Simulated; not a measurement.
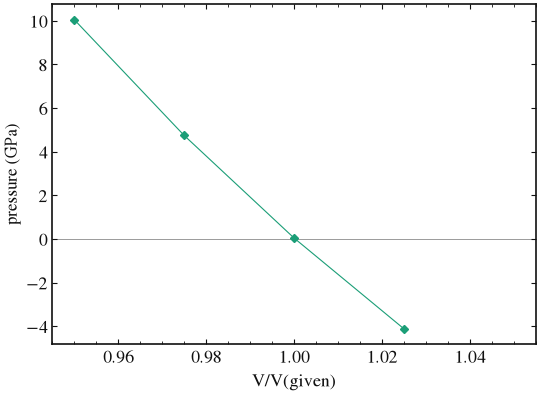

The figure shows the pressure against V/V(given) for V, space group Fm-3m (No. 225).

Cell as given: a = 2.699 Å, b = 2.699 Å, c = 2.699 Å, α = 60.00°, β = 60.00°, γ = 60.00°; 1 atom.

How it was computed, with an electronic-structure code: periodic Kohn-Sham DFT of a crystal at fixed atoms, scaled to the stated factor times the given cell; pressure positive in compression. Level: PBE, collinear spin. The state reached is without moments.

```json
{"setting": "method", "value": "frozen-core PAW"}
{"setting": "relativity", "value": "scalar"}
{"setting": "k mesh", "value": "19×19×19"}
{"setting": "occupations", "value": "Fermi–Dirac"}
{"setting": "smearing width", "value": "0.05 eV"}
{"setting": "wave cutoff", "value": "420 eV"}
{"setting": "PAW set", "value": "soft_2"}
```

V(given) is 13.90 Å³/atom.

The point at V/V(given) 1.050 is left out of the plot. What does the calculation give there?

| V/V(given) | pressure (GPa) |
| --- | --- |
| 1.050 | −7.8 |

Time and hardware: 5 timed runs behind this needed 7.3 to 11 s of wall time each (median 7.4 s), on one thread (processor not recorded). The program was a development build.
